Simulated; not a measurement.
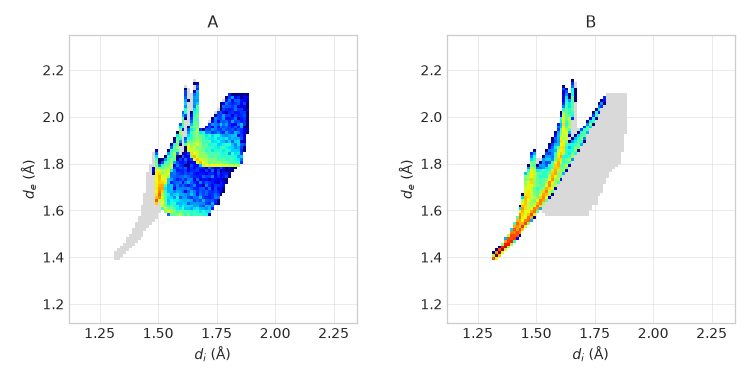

Fingerprint plots of the Hirshfeld surface computed for one S2 unit (covalently bonded non-metal atoms) in PtS2 (I4/mcm, No. 140), each panel colouring one kind of contact over the whole plot in grey. The kinds are S···Pt, S···S, in shuffled order.

The surface is where the fragment's share of the procrystal density (the sum of the densities of spherically averaged neutral Hartree-Fock atoms) equals one half. d_i and d_e are the distances from the surface to the nearest nucleus inside and outside. From Rb on the atoms have core potentials, so only their outer electrons count.

The cell is taken from the input geometry of an electronic-structure calculation (not necessarily at equilibrium); the starting structure was generated, so it need not be a known form of this composition.

```cif
data_structure
_symmetry_space_group_name_H-M 'I4/mcm'
_symmetry_Int_Tables_number 140
_cell_length_a 5.6389
_cell_length_b 5.6389
_cell_length_c 6.3064
_cell_angle_alpha 90.000
_cell_angle_beta 90.000
_cell_angle_gamma 90.000
_cell_volume 200.53
loop_
_atom_site_label
_atom_site_type_symbol
_atom_site_symmetry_multiplicity
_atom_site_Wyckoff_symbol
_atom_site_fract_x
_atom_site_fract_y
_atom_site_fract_z
_atom_site_occupancy
Pt1 Pt 4 a 0.00000 0.00000 0.75000 1
S1 S 8 h 0.12992 0.62992 0.00000 1
```

Q: Which panel shows which contact, and what share of the surface does each take?

A: A: S···S, 37 % of the area, smallest d_i + d_e about 3.1 Å. B: S···Pt, 63 % of the area, smallest d_i + d_e about 2.7 Å.

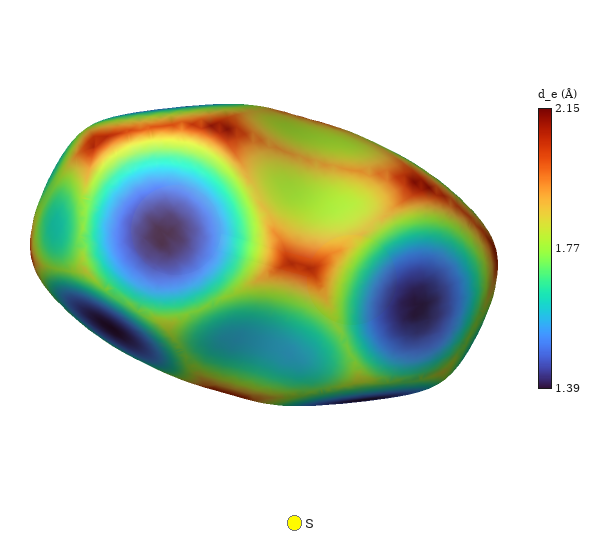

Hirshfeld surface computed for one S2 unit (covalently bonded non-metal atoms) in PtS2 (I4/mcm), coloured by d_e.

Cost: the PBE single point behind this (6 atoms in its input) needed 95 s of wall time on one thread of Arm Neoverse V2, with a peak memory of 0.7 GiB. The command was `dft run input.yaml --threads 1 --pin off --max-ram 2048MiB --backend cpu --events-out ev --progress --plain --runs-dir out`. The host was shared with other jobs. The program was a development build.
